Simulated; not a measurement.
## Electronic structure of ZnSi₂N in real space

The calculation's input:

```
crystal:
  lattice:
    - [0.0, 5.2497573221, 5.2497573221]
    - [5.2497573221, 0.0, 5.2497573221]
    - [5.2497573221, 5.2497573221, 0.0]
  atoms:
    - { symbol: Zn, position: [0.5, 0.5, 0.5] }
    - { symbol: Zn, position: [0.75, 0.75, 0.75] }
    - { symbol: Si, position: [0.625, 0.625, 0.625], spin: -0.16 }
    - { symbol: Si, position: [0.625, 0.625, 0.125], spin: -0.16 }
    - { symbol: Si, position: [0.625, 0.125, 0.625], spin: -0.16 }
    - { symbol: Si, position: [0.125, 0.625, 0.625], spin: -0.16 }
    - { symbol: "N", position: [0.25, 0.25, 0.25], spin: 3.06 }
    - { symbol: "N", position: [0.0, 0.0, 0.0], spin: 3.06 }
basis:
  ecutwfc: 420
kpoints:
  mp_grid: { grid: [6, 6, 6] }
hamiltonian:
  xc: pbe
scf:
  occupations: { method: gaussian, width: 0.1 }
output:
  forces: true
  stress: true
  eigenvalues: true
  populations: true
  write_density: true
  write_potential: true
  elf: true
  volumetric_format: npy
magnetization:
  spin_polarized: true
relax:
  adjacent_minimum: "off"
  f_tol: 0.01
  max_steps: 80
  cell: { stress_tol: 0.05 }
```

Run with:

```sh
dft run input.yaml --threads 1 --pin off --max-ram 2560MiB --backend cpu --events-out ev --progress --plain --runs-dir out
```

Below, planes, directions and counts refer to the conventional cell (a = 10.58 Å, b = 10.58 Å, c = 10.58 Å, α = 90.00°, β = 90.00°, γ = 90.00°).

The fields are those of the relaxed geometry.

Space group Fd-3m; a structure generated by program, which may or may not match a known phase; spin-polarised.

Theory: DFT PBE, scalar-relativistic, plane waves, PAW.

In a PAW calculation such maps are meaningful between the atoms, not at the nuclei.

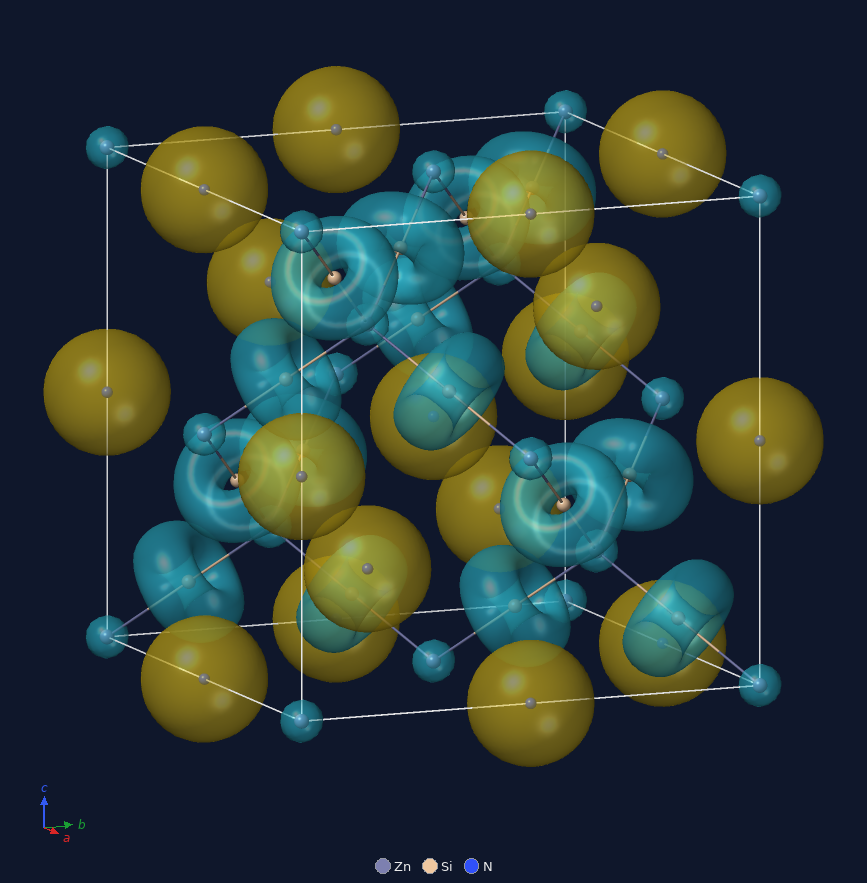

Figure 1. Isosurfaces of the spin density (up minus down) at +0.03 (yellow) and −0.03 e/Å³ (cyan), seen slightly off an axis. Sticks mark near contacts.

> Describe the spin distribution.

The largest spin moments sit on N: +2.8 μB (×8) in one cell of 32 atoms, with smaller moments on Si (up to −0.18 μB): parallel main moments (a ferromagnetic arrangement) in this solution. The cell of the calculation (8 atoms) carries 3.0 μB of net spin moment.

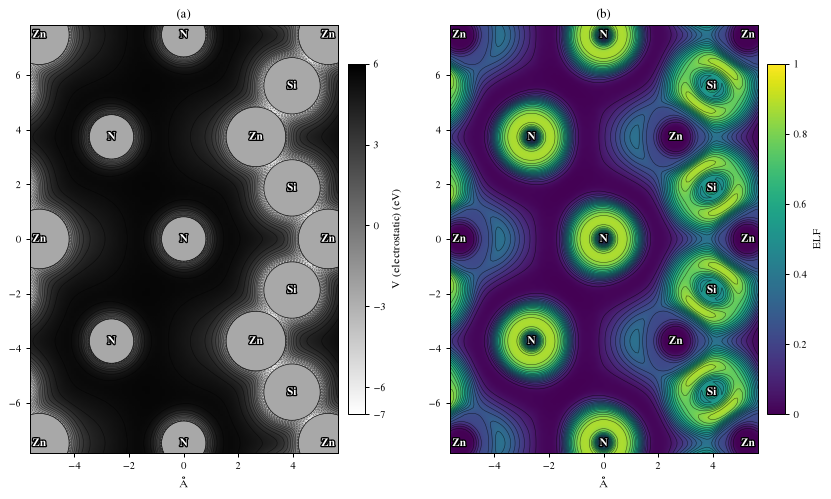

Figure 2. (a) electrostatic potential energy of an electron; (b) electron localisation function on the (011) plane of the conventional cell. Grey discs cover the atomic cores in the potential map.

> Interpret the plot.

The section cuts through Zn, Si and N sites. Zn–Si (2.29 Å): the ELF peaks at about 0.90 in the valence shell of Si, 0.8 Å from its nucleus, and is about 0.60 at the midpoint. Si–N (4.38 Å): the ELF is about 0.05 at the midpoint; no localised pair shows between them. N–N (4.58 Å): the ELF is about 0 at the midpoint; no shared electron pair shows on this line. Zn–N (4.58 Å): the ELF is about 0.05 at the midpoint; no localised pair shows between them. Outside the cores the potential energy rises away from the atoms and is highest about 2.2 Å from the nearest atoms; its zero is arbitrary.

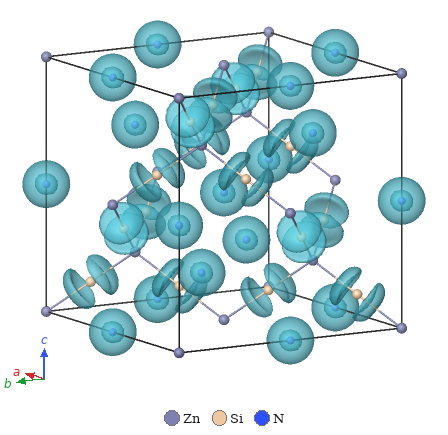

Figure 3. Isosurface of the ELF at 0.8 (cyan), seen at an oblique angle. Only the valence region is drawn (cores and ρ < 0.01 e/Å³ removed). Sticks mark near contacts.

> Identify the bonds, lone pairs and shells in this picture.

At this value the surface marks out 32 lobes of the valence shell of Si pointing towards Zn (polar bonds) and eight regions wrapped around N (the valence shell of each), counted in one cell of 32 atoms. Any copies at cell faces, edges or corners count once.

> Metal or insulator at this level of theory?

It is metallic or semimetallic at this level of theory: no gap opens.

Cost: the PBE cell relaxation behind this (8 atoms in its input) needed 2.6 min of wall time on one thread of Intel Xeon at 2.7 GHz, with a peak memory of 0.74 GiB. The host was shared with other jobs. The program was a development build.
